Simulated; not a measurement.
Single-point calculation, with input and output: Si96C95 (charge +2) (part 1 of 3)

- system: Si96C95 (defect cell, 191 atoms in the cell, total charge +2)
- method: DFT, HSE06, PAW, plane waves (unnamed code)

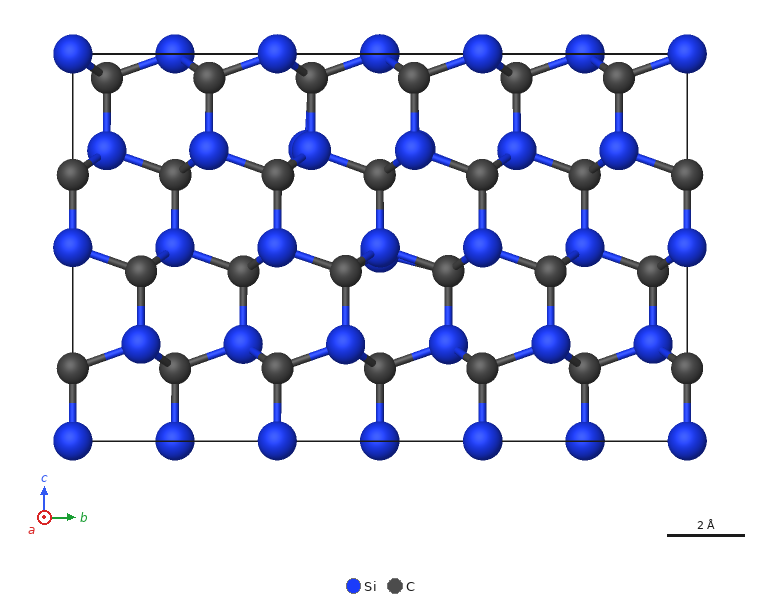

The structure as given in the input (ball-and-stick view of the cell of the calculation, along the a axis). Near neighbours in the crystal (not all of them lie inside the picture): Si has 4 C at 1.87 to 1.93 Å; Si has 3 C at 1.84 to 1.86 Å; C has 4 Si at 1.84 to 1.93 Å.

### Results in brief

| quantity | value |
| --- | --- |
| outcome | converged |
| electrons treated | 762 |
| free energy | −84994.2131 eV |
| Fermi energy | 10.137 eV |
| largest force (length of the vector) | 0.246 eV/Å |
| hardware | 1 × NVIDIA GB300 Max-Q, 8 threads of Arm Neoverse-V2, 125 GiB of memory available, shared host |
| wall time | 1.9 min (CPU time 8.1 min) |
| peak memory | 8.3 GiB |

### Notes

The k-point mesh may be coarse for a cell of this size, so the results may not be converged.

### Input file
```yaml
crystal:
  lattice:
    - [12.312272, 0.000000, 0.000000]
    - [0.000000, 15.994110, 0.000000]
    - [0.000000, 0.000000, 10.075947]
  atoms:
    - { symbol: Si, position: [0.999869, 0.999845, 0.500146] }
    - { symbol: Si, position: [0.249833, 0.999777, 0.500166] }
    - { symbol: Si, position: [0.124838, 0.166230, 0.500003] }
    - { symbol: Si, position: [0.999705, 0.332991, 0.500112] }
    - { symbol: Si, position: [0.499913, 0.999777, 0.500170] }
    - { symbol: Si, position: [0.374875, 0.165938, 0.499938] }
    - { symbol: Si, position: [0.249867, 0.332108, 0.499160] }
    - { symbol: Si, position: [0.123721, 0.500452, 0.499134] }
    - { symbol: Si, position: [0.999436, 0.667005, 0.499814] }
    - { symbol: Si, position: [0.749871, 0.999869, 0.500146] }
    - { symbol: Si, position: [0.624913, 0.166240, 0.500010] }
    - { symbol: Si, position: [0.499886, 0.332094, 0.499189] }
    - { symbol: Si, position: [0.374892, 0.499933, 0.485408] }
    - { symbol: Si, position: [0.248719, 0.667186, 0.499108] }
    - { symbol: Si, position: [0.124677, 0.833429, 0.499937] }
    - { symbol: Si, position: [0.874884, 0.166317, 0.500227] }
    - { symbol: Si, position: [0.750075, 0.332968, 0.500126] }
    - { symbol: Si, position: [0.626041, 0.500391, 0.499173] }
    - { symbol: Si, position: [0.501003, 0.667178, 0.499117] }
    - { symbol: Si, position: [0.374871, 0.833488, 0.500068] }
    - { symbol: Si, position: [0.874871, 0.500053, 0.499769] }
    - { symbol: Si, position: [0.750281, 0.666977, 0.499851] }
    - { symbol: Si, position: [0.625059, 0.833432, 0.499955] }
    - { symbol: Si, position: [0.874860, 0.833515, 0.500085] }
    - { symbol: Si, position: [0.999766, 0.110816, 0.250327] }
    - { symbol: Si, position: [0.249738, 0.110792, 0.250311] }
    - { symbol: Si, position: [0.124400, 0.277223, 0.250175] }
    - { symbol: Si, position: [0.999409, 0.444030, 0.250139] }
    - { symbol: Si, position: [0.499943, 0.110795, 0.250319] }
    - { symbol: Si, position: [0.374841, 0.277082, 0.250057] }
    - { symbol: Si, position: [0.249392, 0.444073, 0.248632] }
    - { symbol: Si, position: [0.124340, 0.611301, 0.249989] }
    - { symbol: Si, position: [0.999712, 0.777974, 0.250246] }
    - { symbol: Si, position: [0.749919, 0.110818, 0.250327] }
    - { symbol: Si, position: [0.625288, 0.277221, 0.250191] }
    - { symbol: Si, position: [0.500274, 0.444064, 0.248621] }
    - { symbol: Si, position: [0.374823, 0.611454, 0.248587] }
    - { symbol: Si, position: [0.249749, 0.778250, 0.250115] }
    - { symbol: Si, position: [0.124788, 0.944465, 0.250296] }
    - { symbol: Si, position: [0.874845, 0.277277, 0.250427] }
    - { symbol: Si, position: [0.750263, 0.444027, 0.250144] }
    - { symbol: Si, position: [0.625319, 0.611283, 0.250024] }
    - { symbol: Si, position: [0.499922, 0.778242, 0.250127] }
    - { symbol: Si, position: [0.374839, 0.944555, 0.250359] }
    - { symbol: Si, position: [0.874831, 0.611110, 0.250240] }
    - { symbol: Si, position: [0.749949, 0.777969, 0.250270] }
    - { symbol: Si, position: [0.624887, 0.944465, 0.250305] }
    - { symbol: Si, position: [0.874835, 0.944443, 0.250291] }
    - { symbol: Si, position: [0.124904, 0.055314, 0.750476] }
    - { symbol: Si, position: [0.999611, 0.221819, 0.750546] }
    - { symbol: Si, position: [0.374827, 0.055143, 0.750475] }
    - { symbol: Si, position: [0.249964, 0.221088, 0.751027] }
    - { symbol: Si, position: [0.123777, 0.388251, 0.751091] }
    - { symbol: Si, position: [0.998908, 0.556129, 0.751019] }
    - { symbol: Si, position: [0.624735, 0.055353, 0.750482] }
    - { symbol: Si, position: [0.499682, 0.221101, 0.751043] }
    - { symbol: Si, position: [0.374867, 0.382467, 0.753981] }
    - { symbol: Si, position: [0.242920, 0.558569, 0.753827] }
    - { symbol: Si, position: [0.123797, 0.722556, 0.750966] }
    - { symbol: Si, position: [0.999783, 0.888840, 0.750445] }
    - { symbol: Si, position: [0.874855, 0.055246, 0.750421] }
    - { symbol: Si, position: [0.750104, 0.221794, 0.750567] }
    - { symbol: Si, position: [0.625931, 0.388175, 0.751150] }
    - { symbol: Si, position: [0.506738, 0.558507, 0.753823] }
    - { symbol: Si, position: [0.374821, 0.723171, 0.751060] }
    - { symbol: Si, position: [0.249844, 0.889033, 0.750489] }
    - { symbol: Si, position: [0.874869, 0.388425, 0.750648] }
    - { symbol: Si, position: [0.750671, 0.556098, 0.751080] }
    - { symbol: Si, position: [0.625847, 0.722568, 0.750985] }
    - { symbol: Si, position: [0.499814, 0.889040, 0.750496] }
    - { symbol: Si, position: [0.874773, 0.722565, 0.750477] }
    - { symbol: Si, position: [0.749852, 0.888898, 0.750448] }
    - { symbol: Si, position: [0.999806, 0.999900, 0.000300] }
    - { symbol: Si, position: [0.249787, 0.000040, 0.000373] }
    - { symbol: Si, position: [0.124500, 0.166264, 0.000409] }
    - { symbol: Si, position: [0.999274, 0.332662, 0.000555] }
    - { symbol: Si, position: [0.499890, 0.000044, 0.000380] }
    - { symbol: Si, position: [0.374838, 0.166279, 0.000621] }
    - { symbol: Si, position: [0.248519, 0.332700, 0.000626] }
    - { symbol: Si, position: [0.123735, 0.499158, 0.000596] }
    - { symbol: Si, position: [0.999629, 0.666784, 0.000593] }
    - { symbol: Si, position: [0.749879, 0.999900, 0.000302] }
    - { symbol: Si, position: [0.625191, 0.166259, 0.000425] }
    - { symbol: Si, position: [0.501166, 0.332686, 0.000661] }
    - { symbol: Si, position: [0.374815, 0.499863, 0.000691] }
    - { symbol: Si, position: [0.250037, 0.667737, 0.000585] }
    - { symbol: Si, position: [0.124798, 0.833669, 0.000368] }
    - { symbol: Si, position: [0.874850, 0.166200, 0.000392] }
    - { symbol: Si, position: [0.750414, 0.332656, 0.000569] }
    - { symbol: Si, position: [0.625880, 0.499150, 0.000603] }
    - { symbol: Si, position: [0.499620, 0.667724, 0.000579] }
    - { symbol: Si, position: [0.374837, 0.834018, 0.000481] }
    - { symbol: Si, position: [0.874822, 0.499571, 0.000482] }
    - { symbol: Si, position: [0.750017, 0.666775, 0.000626] }
    - { symbol: Si, position: [0.624869, 0.833670, 0.000381] }
    - { symbol: Si, position: [0.874834, 0.833428, 0.000328] }
    - { symbol: C, position: [0.999877, 0.999853, 0.187658] }
    - { symbol: C, position: [0.249853, 0.999874, 0.187697] }
    - { symbol: C, position: [0.124890, 0.166531, 0.187703] }
    - { symbol: C, position: [0.999830, 0.333189, 0.187813] }
    - { symbol: C, position: [0.499839, 0.999877, 0.187704] }
    - { symbol: C, position: [0.374847, 0.166508, 0.187749] }
    - { symbol: C, position: [0.249992, 0.333286, 0.187938] }
    - { symbol: C, position: [0.124953, 0.499962, 0.187905] }
    - { symbol: C, position: [0.999793, 0.666607, 0.187688] }
    - { symbol: C, position: [0.749811, 0.999857, 0.187659] }
    - { symbol: C, position: [0.624808, 0.166530, 0.187712] }
    - { symbol: C, position: [0.499720, 0.333271, 0.187944] }
    - { symbol: C, position: [0.374843, 0.499897, 0.187677] }
    - { symbol: C, position: [0.249833, 0.666459, 0.187861] }
    - { symbol: C, position: [0.124831, 0.833201, 0.187636] }
    - { symbol: C, position: [0.874850, 0.166487, 0.187744] }
    - { symbol: C, position: [0.749877, 0.333187, 0.187826] }
    - { symbol: C, position: [0.624735, 0.499967, 0.187917] }
    - { symbol: C, position: [0.499843, 0.666432, 0.187888] }
    - { symbol: C, position: [0.374846, 0.833247, 0.187727] }
    - { symbol: C, position: [0.874841, 0.499941, 0.187699] }
    - { symbol: C, position: [0.749881, 0.666603, 0.187719] }
    - { symbol: C, position: [0.624855, 0.833198, 0.187649] }
    - { symbol: C, position: [0.874834, 0.833240, 0.187635] }
    - { symbol: C, position: [0.000034, 0.999855, 0.687604] }
    - { symbol: C, position: [0.249861, 0.999948, 0.687607] }
    - { symbol: C, position: [0.124930, 0.166942, 0.687544] }
    - { symbol: C, position: [0.999868, 0.333224, 0.687580] }
    - { symbol: C, position: [0.499798, 0.999952, 0.687614] }
    - { symbol: C, position: [0.374831, 0.166769, 0.687602] }
    - { symbol: C, position: [0.249701, 0.334354, 0.686829] }
    - { symbol: C, position: [0.125812, 0.499309, 0.686807] }
    - { symbol: C, position: [0.999937, 0.666467, 0.687517] }
    - { symbol: C, position: [0.749655, 0.999965, 0.687594] }
    - { symbol: C, position: [0.624748, 0.166981, 0.687548] }
    - { symbol: C, position: [0.500012, 0.334320, 0.686841] }
    - { symbol: C, position: [0.251143, 0.666081, 0.686784] }
    - { symbol: C, position: [0.125256, 0.832940, 0.687501] }
    - { symbol: C, position: [0.874879, 0.166493, 0.687643] }
    - { symbol: C, position: [0.749890, 0.333170, 0.687610] }
    - { symbol: C, position: [0.623925, 0.499147, 0.686889] }
    - { symbol: C, position: [0.498535, 0.666087, 0.686786] }
    - { symbol: C, position: [0.374835, 0.833216, 0.687555] }
    - { symbol: C, position: [0.874895, 0.499590, 0.687464] }
    - { symbol: C, position: [0.749671, 0.666414, 0.687584] }
    - { symbol: C, position: [0.624424, 0.832990, 0.687517] }
    - { symbol: C, position: [0.874820, 0.833248, 0.687575] }
    - { symbol: C, position: [0.999927, 0.111043, 0.438347] }
    - { symbol: C, position: [0.249871, 0.110979, 0.438314] }
    - { symbol: C, position: [0.124913, 0.277751, 0.438268] }
    - { symbol: C, position: [0.999923, 0.444304, 0.438266] }
    - { symbol: C, position: [0.499886, 0.110983, 0.438322] }
    - { symbol: C, position: [0.374882, 0.277559, 0.438170] }
    - { symbol: C, position: [0.249506, 0.444183, 0.439730] }
    - { symbol: C, position: [0.124744, 0.611067, 0.438103] }
    - { symbol: C, position: [0.999852, 0.777721, 0.438252] }
    - { symbol: C, position: [0.749826, 0.111052, 0.438339] }
    - { symbol: C, position: [0.624853, 0.277754, 0.438274] }
    - { symbol: C, position: [0.500279, 0.444167, 0.439770] }
    - { symbol: C, position: [0.374864, 0.611340, 0.439663] }
    - { symbol: C, position: [0.249949, 0.777605, 0.438195] }
    - { symbol: C, position: [0.124924, 0.944298, 0.438302] }
    - { symbol: C, position: [0.874888, 0.277670, 0.438405] }
    - { symbol: C, position: [0.749850, 0.444277, 0.438315] }
    - { symbol: C, position: [0.624994, 0.611028, 0.438161] }
    - { symbol: C, position: [0.499793, 0.777595, 0.438210] }
    - { symbol: C, position: [0.374875, 0.944293, 0.438323] }
    - { symbol: C, position: [0.874871, 0.610982, 0.438293] }
    - { symbol: C, position: [0.749875, 0.777704, 0.438287] }
    - { symbol: C, position: [0.624821, 0.944295, 0.438310] }
    - { symbol: C, position: [0.874863, 0.944414, 0.438280] }
    - { symbol: C, position: [0.124879, 0.055488, 0.938287] }
    - { symbol: C, position: [0.999799, 0.222037, 0.938360] }
    - { symbol: C, position: [0.374841, 0.055562, 0.938325] }
    - { symbol: C, position: [0.249889, 0.222267, 0.938435] }
    - { symbol: C, position: [0.124587, 0.388665, 0.938391] }
    - { symbol: C, position: [0.999931, 0.555428, 0.938376] }
    - { symbol: C, position: [0.624810, 0.055485, 0.938291] }
    - { symbol: C, position: [0.499805, 0.222255, 0.938458] }
    - { symbol: C, position: [0.374854, 0.389211, 0.938094] }
    - { symbol: C, position: [0.250298, 0.555230, 0.938022] }
    - { symbol: C, position: [0.124946, 0.722006, 0.938378] }
    - { symbol: C, position: [0.999877, 0.888708, 0.938250] }
    - { symbol: C, position: [0.874849, 0.055337, 0.938291] }
    - { symbol: C, position: [0.749903, 0.222031, 0.938377] }
    - { symbol: C, position: [0.625101, 0.388648, 0.938426] }
    - { symbol: C, position: [0.499350, 0.555220, 0.938032] }
    - { symbol: C, position: [0.374839, 0.722360, 0.938348] }
    - { symbol: C, position: [0.249834, 0.888867, 0.938307] }
    - { symbol: C, position: [0.874845, 0.388734, 0.938393] }
    - { symbol: C, position: [0.749714, 0.555403, 0.938440] }
    - { symbol: C, position: [0.624709, 0.722008, 0.938397] }
    - { symbol: C, position: [0.499846, 0.888872, 0.938314] }
    - { symbol: C, position: [0.874825, 0.722039, 0.938281] }
    - { symbol: C, position: [0.749804, 0.888709, 0.938248] }
  symmetry: { detect: false }
kpoints:
  mp_grid: { grid: [1, 1, 1], shift: [0.25, 0.25, 0.25] }
hamiltonian:
  xc: hse06
total_charge: 2
scf:
  occupations: { method: fermi_dirac, width: 0.01 }
output:
  forces: true
  eigenvalues: true
  populations: true
  charged_corrections: { epsilon: 9.7 }
  eigenstates: { kpoints: [[0.25, 0.25, 0.25]], e_range: [-6.0, 6.0], localisation: true }
```

Command:
```bash
dft run in.yaml --threads 8 --pin off --max-ram 118750MiB --runs-dir r --events-out ev --progress --plain --backend cuda --devices 0,
```

### What the program printed
```
Pseudopotentials: kind: paw
Functional definition: HSE06
  parameter a = 0.25
  parameter omega = 0.11/bohr
  exchange = pbe_x - a*pbe_x_sr(omega) + a*exact_x_sr(omega)
  correlation = pbe_c
Crystal: 191 atoms, lattice volume = 1984.194 Å³
Basis set: ecut = 420 eV, 38873 PW (Γ), exchange–correlation on 180×216×144 points (8 copies of the dense FFT grid, shifted against one another)
Bands: 572, of which v1, the nominal top of the filled ones, is band 381 counted from 1 (380 counted from 0)
Symmetry: 1 space group operations
k-points: 1
Non-local potential: Si, projectors of the file, l = 0: 2, l = 1: 2, l = 2: 2
Non-local potential: C, projectors of the file, l = 0: 2, l = 1: 2, l = 2: 1
PAW form: soft (Blöchl's): semilocal exchange-correlation on the pseudo side does not see the compensation charge
PAW frozen core: Si, regenerated for the run's functional, and the local potential with it (the file was generated under x = pbe(κ = 0.804, μ = 0.2195149727645171), c = pbe(β = 0.06672455060314922))
PAW frozen core: C, regenerated for the run's functional, and the local potential with it (the file was generated under x = pbe(κ = 0.804, μ = 0.2195149727645171), c = pbe(β = 0.06672455060314922))
PAW one-centre angular grid: Si, 110 points (default); XC on 64 Gauss nodes
PAW one-centre angular grid: C, 110 points (default); XC on 64 Gauss nodes
Initial density: superposition of atomic densities (neutral atoms scaled as one to the charged cell's electrons: chi_scale 0, normalization atom), corrected by the library's trained network
Initial wavefunctions: pseudopotential atomic-orbital guess
Functional: x = pbe(κ = 0.804, μ = 0.2195149727645171), c = pbe(β = 0.06672455060314922), warm-up for x = pbe(κ = 0.804, μ = 0.2195149727645171) + 0.25 (exact − pbe) at short range (hse, ω = 0.20786987370883472 Å⁻¹), c = pbe(β = 0.06672455060314922); HSE06 as pw.x's `hse` composes it (authors' and Libxc's form: `xc: wpbeh`)
```
